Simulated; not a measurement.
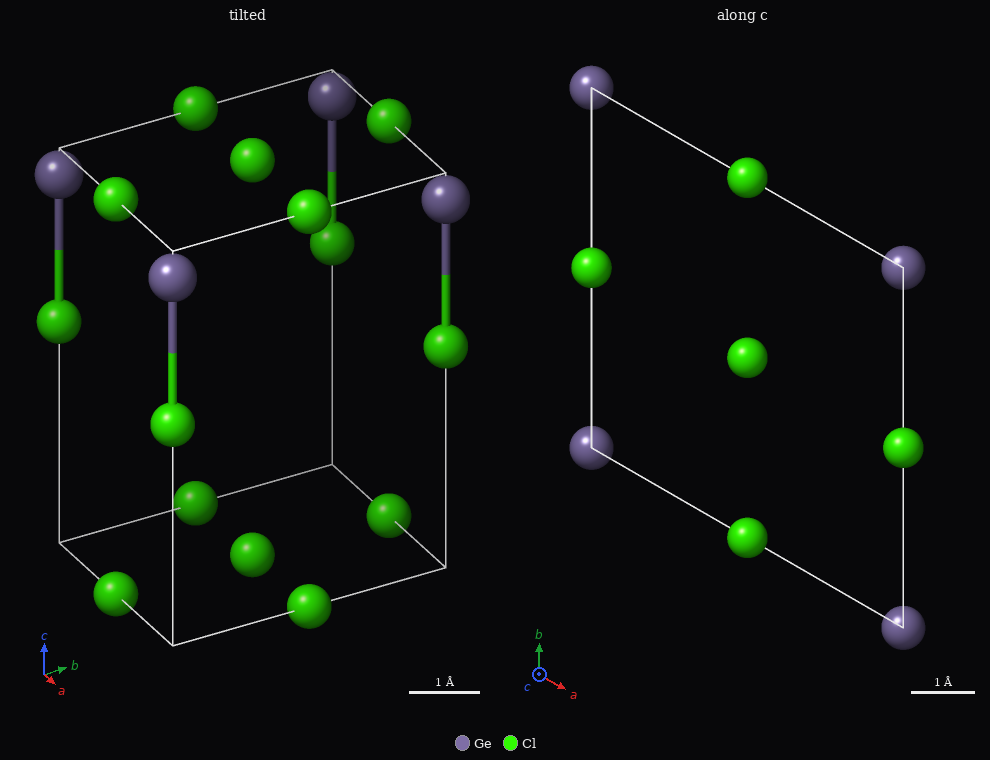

View slightly off an axis and along the c axis, drawn as a ball-and-stick model. The conventional unit cell is outlined; an atom on or near a face, edge or corner is repeated at each equivalent position. Cell: a = 5.73 Å, b = 5.73 Å, c = 5.91 Å, α = 90.00°, β = 90.00°, γ = 120.00°.

The model was built from a random cell made by a generator, so it need not be a real form of the compound. Earlier steps of the study, as a rule a relaxation of our own, may have changed the cell and positions, so they can lie some per cent off the listed ones. It was run through an electronic-structure code as a DFT input.

What is this?

Answer. Composition: GeCl4. Space group P6mm (No. 183), lattice primitive hexagonal. It has 5 atoms to the cell (1 Ge, 4 Cl). Counting contacts within bonding distance, the coordination numbers are Ge 1 and Cl 0 to 1 (mean 0.2).

Results below were computed with DFT PBE, scalar-relativistic, plane waves, PAW; the settings were a kinetic-energy cutoff of 420 eV, 12×12×6 k-mesh, Gaussian smearing of 0.1 eV, no spin polarisation.

How large a gap does the method give, if there is one?

Answer. No gap: in this calculation bands cross the Fermi level.

List the Bader charges.

Answer. Ge +1.17 e; Cl -0.51 to -0.22 e.

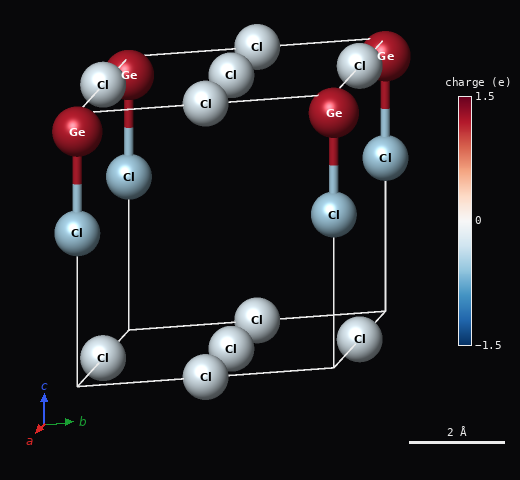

The atoms coloured by those charges. The run's cell of 5 atoms is drawn, so axes and origin can differ from the first picture.

Does the calculation find this structure at rest?

Answer. Yes. All forces vanish to within 0.01 eV/Å. The pressure is 0.0 GPa, close to zero.

The PBE single point behind this (5 atoms in its input) took 2.4 min (wall time) on one thread of Intel Xeon Platinum 8375C (Ice Lake), with a peak memory of 0.76 GiB. Launch command: `dft run input.yaml --threads 1 --pin off --max-ram 2560MiB --backend cpu --events-out ev --progress --plain --runs-dir out`. The host was shared, so the time is rough. The program was a development build.
